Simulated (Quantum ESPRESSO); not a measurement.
**Projected density-of-states run, with input and output: MoS2 (part 1 of 3)**

System: MoS2 (3 atoms in the cell).
Method: Kohn-Sham DFT of a periodic cell, PBEsol, DFT+U, PseudoDojo 0.4.1 SR PBEsol standard, no spin polarisation (Quantum ESPRESSO 7.5).

The structure was built on a prototype by a generator; it need not be a known phase.

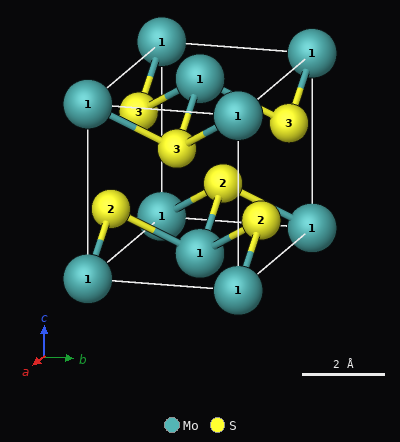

Figure 1. The input geometry (ball-and-stick view of the cell 2 times as large as that of the calculation, set on its symmetry axes, seen slightly off an axis; atoms are numbered from 1 in the order of the input).

Input file:
```
&CONTROL
  calculation = 'scf'
  prefix = 'pwscf'
  outdir = './tmp'
  pseudo_dir = './pseudo'
  tprnfor = .true.
  disk_io = 'low'
/
&SYSTEM
  ibrav = 0
  nat = 3
  ntyp = 2
  ecutwfc = 80
  nbnd = 23
  occupations = 'smearing'
  smearing = 'gaussian'
  degauss = 0.00367493
  nosym = .true.
/
&ELECTRONS
  conv_thr = 1.2d-07
  electron_maxstep = 120
  mixing_beta = 0.3
  mixing_ndim = 12
  startingpot = 'file'
/
ATOMIC_SPECIES
Mo    95.9500 Mo.upf
S     32.0600 S.upf
CELL_PARAMETERS angstrom
   3.1479925200   -1.9297820300    0.0000000000
   3.1479925200    1.9297820300    0.0000000000
  -0.0030992400    0.0000000000    4.4393295900
ATOMIC_POSITIONS crystal
Mo     0.0000000000    0.0000000000    0.0000000000
S      0.6879000000    0.6879000000    0.2889000000
S      0.3121000000    0.3121000000    0.7111000000
K_POINTS automatic
5 5 4 0 0 0
HUBBARD {ortho-atomic}
U Mo-4d 6.0
```

File nscf.in:
```
&CONTROL
  calculation = 'nscf'
  prefix = 'pwscf'
  outdir = './tmp'
  pseudo_dir = './pseudo'
  disk_io = 'low'
/
&SYSTEM
  ibrav = 0
  nat = 3
  ntyp = 2
  ecutwfc = 80
  nbnd = 23
  occupations = 'tetrahedra_opt'
  nosym = .true.
/
&ELECTRONS
  conv_thr = 1d-08
  electron_maxstep = 120
  mixing_beta = 0.3
  mixing_ndim = 12
  startingpot = 'file'
/
ATOMIC_SPECIES
Mo    95.9500 Mo.upf
S     32.0600 S.upf
CELL_PARAMETERS angstrom
   3.1479925200   -1.9297820300    0.0000000000
   3.1479925200    1.9297820300    0.0000000000
  -0.0030992400    0.0000000000    4.4393295900
ATOMIC_POSITIONS crystal
Mo     0.0000000000    0.0000000000    0.0000000000
S      0.6879000000    0.6879000000    0.2889000000
S      0.3121000000    0.3121000000    0.7111000000
K_POINTS automatic
8 8 6 0 0 0
HUBBARD {ortho-atomic}
U Mo-4d 6.0
```

File projwfc.in:
```
&PROJWFC
  prefix = 'pwscf'
  outdir = './tmp'
  filpdos = 'p'
  Emin = -4
  Emax = 21
  DeltaE = 0.05
/
```

File start.in:
```
&CONTROL
  calculation = 'scf'
  prefix = 'pwscf'
  outdir = './tmp'
  pseudo_dir = './pseudo'
  disk_io = 'nowf'
/
&SYSTEM
  ibrav = 0
  nat = 3
  ntyp = 2
  ecutwfc = 80
  nbnd = 23
  occupations = 'smearing'
  smearing = 'gaussian'
  degauss = 0.00367493
  nosym = .true.
/
&ELECTRONS
  conv_thr = 1.2d-07
  electron_maxstep = 1
  mixing_beta = 0.3
  mixing_ndim = 12
  scf_must_converge = .false.
/
ATOMIC_SPECIES
Mo    95.9500 Mo.upf
S     32.0600 S.upf
CELL_PARAMETERS angstrom
   3.1479925200   -1.9297820300    0.0000000000
   3.1479925200    1.9297820300    0.0000000000
  -0.0030992400    0.0000000000    4.4393295900
ATOMIC_POSITIONS crystal
Mo     0.0000000000    0.0000000000    0.0000000000
S      0.6879000000    0.6879000000    0.2889000000
S      0.3121000000    0.3121000000    0.7111000000
K_POINTS automatic
5 5 4 0 0 0
HUBBARD {ortho-atomic}
U Mo-4d 6.0
```

Machine: 1 thread of Arm Neoverse V1, 24 GiB of memory available, shared host.

Run as:
```bash
OMP_NUM_THREADS=1 pw.x -in start.in > start.out
cp occup.txt tmp/pwscf.save/occup.txt
OMP_NUM_THREADS=1 pw.x -in pw.in > pw.out
OMP_NUM_THREADS=1 pw.x -in nscf.in > nscf.out
OMP_NUM_THREADS=1 projwfc.x -in projwfc.in > projwfc.out
```

Log:
```
This program is part of the open-source Quantum ESPRESSO suite
     for quantum simulation of materials; please cite
         "P. Giannozzi et al., J. Phys.:Condens. Matter 21 395502 (2009);
         "P. Giannozzi et al., J. Phys.:Condens. Matter 29 465901 (2017);
         "P. Giannozzi et al., J. Chem. Phys. 152 154105 (2020);
          URL
     in publications or presentations arising from this work. More details at

     G-vector sticks info
     --------------------
     sticks:   dense  smooth     PW     G-vecs:    dense   smooth      PW
     Sum        1097    1097    329                35167    35167    5665

     Using Slab Decomposition

     bravais-lattice index     =            0
     lattice parameter (alat)  =       6.9776  a.u.
     unit-cell volume          =     363.9871 (a.u.)^3
     number of atoms/cell      =            3
     number of atomic types    =            2
     number of electrons       =        26.00
     number of Kohn-Sham states=           23
     kinetic-energy cutoff     =      80.0000  Ry
     charge density cutoff     =     320.0000  Ry
     scf convergence threshold =      1.2E-07
     mixing beta               =       0.3000
     number of iterations used =           12  plain     mixing
     Exchange-correlation= PBESOL
                           (   1   4  10   8   0   0   0)
     Hubbard projectors: ortho-atomic
     Hubbard parameters of DFT+U (Dudarev formulation) in eV:
     U(Mo-4d) =  6.0000

     Internal variables: lda_plus_u =T, lda_plus_u_kind = 0

     Internal variables: orbital_resolved =F, hub_pot_fix =F, apply_U = F

     celldm(1)=   6.977650  celldm(2)=   0.000000  celldm(3)=   0.000000
     celldm(4)=   0.000000  celldm(5)=   0.000000  celldm(6)=   0.000000

     crystal axes: (cart. coord. in units of alat)
               a(1) = (   0.852557  -0.522634   0.000000 )
               a(2) = (   0.852557   0.522634   0.000000 )
               a(3) = (  -0.000839   0.000000   1.202284 )

     reciprocal axes: (cart. coord. in units 2 pi/alat)
               b(1) = (  0.586471 -0.956692  0.000409 )
               b(2) = (  0.586471  0.956692  0.000409 )
               b(3) = ( -0.000000  0.000000  0.831750 )

     PseudoPot. # 1 for Mo read from file:
     Mo.upf
     Pseudo is Norm-conserving + core correction, Zval = 14.0
     Generated using ONCVPSP code by D. R. Hamann
     Using radial grid of 1640 points,  6 beta functions with:
                l(1) =   0
                l(2) =   0
                l(3) =   1
                l(4) =   1
                l(5) =   2
                l(6) =   2

     PseudoPot. # 2 for S  read from file:
     S.upf
     Pseudo is Norm-conserving + core correction, Zval =  6.0
     Generated using ONCVPSP code by D. R. Hamann
     Using radial grid of 1146 points,  6 beta functions with:
                l(1) =   0
                l(2) =   0
                l(3) =   1
                l(4) =   1
                l(5) =   2
                l(6) =   2

     atomic species   valence    mass     pseudopotential
     Mo               14.00    95.95000     Mo( 1.00)
     S                 6.00    32.06000     S ( 1.00)

     No symmetry found

   Cartesian axes

     site n.     atom                  positions (alat units)
         1        Mo     tau(   1) = (   0.0000000   0.0000000   0.0000000  )
         2        S      tau(   2) = (   1.1727053   0.0000000   0.3473399  )
         3        S      tau(   3) = (   0.5315692   0.0000000   0.8549442  )

     number of k points=    51  Gaussian smearing, width (Ry)=  0.0037
                       cart. coord. in units 2pi/alat
        k(    1) = (   0.0000000   0.0000000   0.0000000), wk =   0.0200000
        k(    2) = (   0.0000000   0.0000000   0.2079375), wk =   0.0400000
        k(    3) = (   0.0000000   0.0000000  -0.4158751), wk =   0.0200000
        k(    4) = (   0.1172942   0.1913384   0.0000819), wk =   0.0400000
        k(    5) = (   0.1172942   0.1913384   0.2080194), wk =   0.0400000
        k(    6) = (   0.1172942   0.1913384  -0.4157932), wk =   0.0400000
        k(    7) = (   0.1172942   0.1913384  -0.2078557), wk =   0.0400000
        k(    8) = (   0.2345884   0.3826767   0.0001638), wk =   0.0400000
        k(    9) = (   0.2345884   0.3826767   0.2081013), wk =   0.0400000
        k(   10) = (   0.2345884   0.3826767  -0.4157113), wk =   0.0400000
        k(   11) = (   0.2345884   0.3826767  -0.2077738), wk =   0.0400000
        k(   12) = (   0.1172942  -0.1913384   0.0000819), wk =   0.0400000
        k(   13) = (   0.1172942  -0.1913384   0.2080194), wk =   0.0400000
        k(   14) = (   0.1172942  -0.1913384  -0.4157932), wk =   0.0400000
        k(   15) = (   0.1172942  -0.1913384  -0.2078557), wk =   0.0400000
        k(   16) = (   0.2345884  -0.0000000   0.0001638), wk =   0.0400000
        k(   17) = (   0.2345884  -0.0000000   0.2081013), wk =   0.0400000
        k(   18) = (   0.2345884  -0.0000000  -0.4157113), wk =   0.0400000
        k(   19) = (   0.2345884  -0.0000000  -0.2077738), wk =   0.0400000
        k(   20) = (   0.3518827   0.1913384   0.0002457), wk =   0.0400000
        k(   21) = (   0.3518827   0.1913384   0.2081832), wk =   0.0400000
        k(   22) = (   0.3518827   0.1913384  -0.4156294), wk =   0.0400000
        k(   23) = (   0.3518827   0.1913384  -0.2076919), wk =   0.0400000
        k(   24) = (  -0.1172942  -0.5740151  -0.0000819), wk =   0.0400000
        k(   25) = (  -0.1172942  -0.5740151   0.2078557), wk =   0.0400000
        k(   26) = (  -0.1172942  -0.5740151  -0.4159570), wk =   0.0400000
        k(   27) = (  -0.1172942  -0.5740151  -0.2080194), wk =   0.0400000
        k(   28) = (   0.0000000  -0.3826767   0.0000000), wk =   0.0400000
        k(   29) = (   0.0000000  -0.3826767   0.2079375), wk =   0.0400000
        k(   30) = (   0.0000000  -0.3826767  -0.4158751), wk =   0.0400000
        k(   31) = (   0.0000000  -0.3826767  -0.2079375), wk =   0.0400000
        k(   32) = (   0.2345884  -0.3826767   0.0001638), wk =   0.0400000
        k(   33) = (   0.2345884  -0.3826767   0.2081013), wk =   0.0400000
        k(   34) = (   0.2345884  -0.3826767  -0.4157113), wk =   0.0400000
        k(   35) = (   0.2345884  -0.3826767  -0.2077738), wk =   0.0400000
        k(   36) = (   0.3518827  -0.1913384   0.0002457), wk =   0.0400000
        k(   37) = (   0.3518827  -0.1913384   0.2081832), wk =   0.0400000
        k(   38) = (   0.3518827  -0.1913384  -0.4156294), wk =   0.0400000
        k(   39) = (   0.3518827  -0.1913384  -0.2076919), wk =   0.0400000
        k(   40) = (   0.4691769  -0.0000000   0.0003275), wk =   0.0400000
        k(   41) = (   0.4691769  -0.0000000   0.2082651), wk =   0.0400000
        k(   42) = (   0.4691769  -0.0000000  -0.4155475), wk =   0.0400000
        k(   43) = (   0.4691769  -0.0000000  -0.2076100), wk =   0.0400000
        k(   44) = (   0.0000000  -0.7653534  -0.0000000), wk =   0.0400000
        k(   45) = (   0.0000000  -0.7653534   0.2079375), wk =   0.0400000
        k(   46) = (   0.0000000  -0.7653534  -0.4158751), wk =   0.0400000
        k(   47) = (   0.0000000  -0.7653534  -0.2079375), wk =   0.0400000
        k(   48) = (   0.1172942  -0.5740151   0.0000819), wk =   0.0400000
        k(   49) = (   0.1172942  -0.5740151   0.2080194), wk =   0.0400000
        k(   50) = (   0.1172942  -0.5740151  -0.4157932), wk =   0.0400000
        k(   51) = (   0.1172942  -0.5740151  -0.2078557), wk =   0.0400000

     Dense  grid:    35167 G-vectors     FFT dimensions: (  40,  40,  48)

     The initial density is read from file :
     ./tmp/pwscf.save/charge-density

     STARTING HUBBARD OCCUPATIONS:

     =================== HUBBARD OCCUPATIONS ===================
     ------------------------ ATOM    1 ------------------------
     Tr[ns(  1)] =   1.99980
     eigenvalues:
      -0.000 -0.000 -0.000  0.000  1.000
     eigenvectors (columns):
      -0.105  0.828 -0.036 -0.550  0.001
       0.072  0.070  0.009  0.090 -0.991
       0.727  0.434  0.088  0.509  0.131
       0.436 -0.257  0.691 -0.516 -0.027
      -0.515  0.235  0.717  0.406  0.023
     occupation matrix ns (before diag.):
       0.000 -0.001  0.000  0.000  0.000
      -0.001  0.982 -0.129  0.026 -0.022
       0.000 -0.129  0.017 -0.004  0.003
       0.000  0.026 -0.004  0.001 -0.001
       0.000 -0.022  0.003 -0.001  0.001

     Number of occupied Hubbard levels =    1.9998

     Atomic wfc used for Hubbard projectors are orthogonalized

     Starting wfcs are   18 randomized atomic wfcs +    5 random wfcs

     Self-consistent Calculation

     iteration #  1     ecut=    80.00 Ry     beta= 0.30
     Davidson diagonalization with overlap
     c_bands:  1 eigenvalues not converged
     c_bands:  2 eigenvalues not converged
     c_bands:  1 eigenvalues not converged
     c_bands:  1 eigenvalues not converged
     c_bands:  1 eigenvalues not converged
     c_bands:  1 eigenvalues not converged
     c_bands:  1 eigenvalues not converged
     c_bands:  1 eigenvalues not converged
     ethr =  1.00E-05,  avg # of iterations = 16.9

     =================== HUBBARD OCCUPATIONS ===================
     ------------------------ ATOM    1 ------------------------
     Tr[ns(  1)] =   9.19742
     eigenvalues:
       0.865  0.882  0.938  0.946  0.968
     eigenvectors (columns):
       0.006  0.004 -0.983 -0.119  0.143
       0.239 -0.429 -0.132  0.050 -0.860
       0.759  0.271 -0.047  0.578  0.116
       0.316 -0.809  0.082 -0.124  0.472
      -0.516 -0.295 -0.091  0.796  0.064
     occupation matrix ns (before diag.):
       0.938 -0.004 -0.000  0.002 -0.000
      -0.004  0.946 -0.009 -0.037  0.000
      -0.000 -0.009  0.895 -0.004  0.037
       0.002 -0.037 -0.004  0.901 -0.001
      -0.000  0.000  0.037 -0.001  0.919

     Number of occupied Hubbard levels =    9.1974

     total energy              =    -178.93402695 Ry
     estimated scf accuracy    <      17.90556373 Ry

     iteration #  2     ecut=    80.00 Ry     beta= 0.30
     Davidson diagonalization with overlap
     ethr =  1.00E-02,  avg # of iterations =  2.0

     total energy              =    -183.80905615 Ry
     estimated scf accuracy    <       5.06660385 Ry

     iteration #  3     ecut=    80.00 Ry     beta= 0.30
     Davidson diagonalization with overlap
     ethr =  1.00E-02,  avg # of iterations =  1.3

     total energy              =    -183.96209271 Ry
     estimated scf accuracy    <       0.73931305 Ry

     iteration #  4     ecut=    80.00 Ry     beta= 0.30
     Davidson diagonalization with overlap
     ethr =  2.84E-03,  avg # of iterations =  1.5

     total energy              =    -184.07095328 Ry
     estimated scf accuracy    <       0.09683794 Ry

     iteration #  5     ecut=    80.00 Ry     beta= 0.30
     Davidson diagonalization with overlap
     ethr =  3.72E-04,  avg # of iterations =  1.2

     total energy              =    -184.10741638 Ry
     estimated scf accuracy    <       0.07848401 Ry

     iteration #  6     ecut=    80.00 Ry     beta= 0.30
     Davidson diagonalization with overlap
     ethr =  3.02E-04,  avg # of iterations =  1.4

     total energy              =    -184.14647959 Ry
     estimated scf accuracy    <       0.08197444 Ry

     iteration #  7     ecut=    80.00 Ry     beta= 0.30
     Davidson diagonalization with overlap
     ethr =  3.02E-04,  avg # of iterations =  1.0

     total energy              =    -184.14728655 Ry
     estimated scf accuracy    <       0.03402727 Ry

     iteration #  8     ecut=    80.00 Ry     beta= 0.30
     Davidson diagonalization with overlap
     ethr =  1.31E-04,  avg # of iterations =  1.1

     total energy              =    -184.15321679 Ry
     estimated scf accuracy    <       0.00164636 Ry

     iteration #  9     ecut=    80.00 Ry     beta= 0.30
     Davidson diagonalization with overlap
     ethr =  6.33E-06,  avg # of iterations =  4.4

     total energy              =    -184.15437355 Ry
     estimated scf accuracy    <       0.00136619 Ry

     iteration # 10     ecut=    80.00 Ry     beta= 0.30
     Davidson diagonalization with overlap
     ethr =  5.25E-06,  avg # of iterations =  1.0

     total energy              =    -184.15443004 Ry
     estimated scf accuracy    <       0.00089194 Ry

     iteration # 11     ecut=    80.00 Ry     beta= 0.30
     Davidson diagonalization with overlap
     ethr =  3.43E-06,  avg # of iterations =  2.0

     total energy              =    -184.15565558 Ry
     estimated scf accuracy    <       0.00041156 Ry

     iteration # 12     ecut=    80.00 Ry     beta= 0.30
     Davidson diagonalization with overlap
     ethr =  1.58E-06,  avg # of iterations =  1.2

     total energy              =    -184.15556921 Ry
     estimated scf accuracy    <       0.00045677 Ry

     iteration # 13     ecut=    80.00 Ry     beta= 0.30
     Davidson diagonalization with overlap
     ethr =  1.58E-06,  avg # of iterations =  2.0

     total energy              =    -184.15617544 Ry
     estimated scf accuracy    <       0.00058766 Ry

     iteration # 14     ecut=    80.00 Ry     beta= 0.30
     Davidson diagonalization with overlap
     ethr =  1.58E-06,  avg # of iterations =  2.0

     total energy              =    -184.15760262 Ry
     estimated scf accuracy    <       0.00079509 Ry

     iteration # 15     ecut=    80.00 Ry     beta= 0.30
     Davidson diagonalization with overlap
     ethr =  1.58E-06,  avg # of iterations =  1.0

     total energy              =    -184.15744030 Ry
     estimated scf accuracy    <       0.00097597 Ry

     iteration # 16     ecut=    80.00 Ry     beta= 0.30
     Davidson diagonalization with overlap
     ethr =  1.58E-06,  avg # of iterations =  2.0

     total energy              =    -184.15873887 Ry
     estimated scf accuracy    <       0.00024445 Ry

     iteration # 17     ecut=    80.00 Ry     beta= 0.30
     Davidson diagonalization with overlap
     ethr =  9.40E-07,  avg # of iterations =  1.0

     total energy              =    -184.15546071 Ry
     estimated scf accuracy    <       0.00029179 Ry

     iteration # 18     ecut=    80.00 Ry     beta= 0.30
     Davidson diagonalization with overlap
     ethr =  9.40E-07,  avg # of iterations =  2.0

     total energy              =    -184.15669374 Ry
     estimated scf accuracy    <       0.00011713 Ry

     iteration # 19     ecut=    80.00 Ry     beta= 0.30
     Davidson diagonalization with overlap
     ethr =  4.50E-07,  avg # of iterations =  2.0

     total energy              =    -184.15918407 Ry
     estimated scf accuracy    <       0.00055249 Ry
```

Cost: the Quantum ESPRESSO run behind this (3 atoms in its input) took 9.3 min of wall time on one thread of Arm Neoverse V1. The machine was shared, so the time is rough.
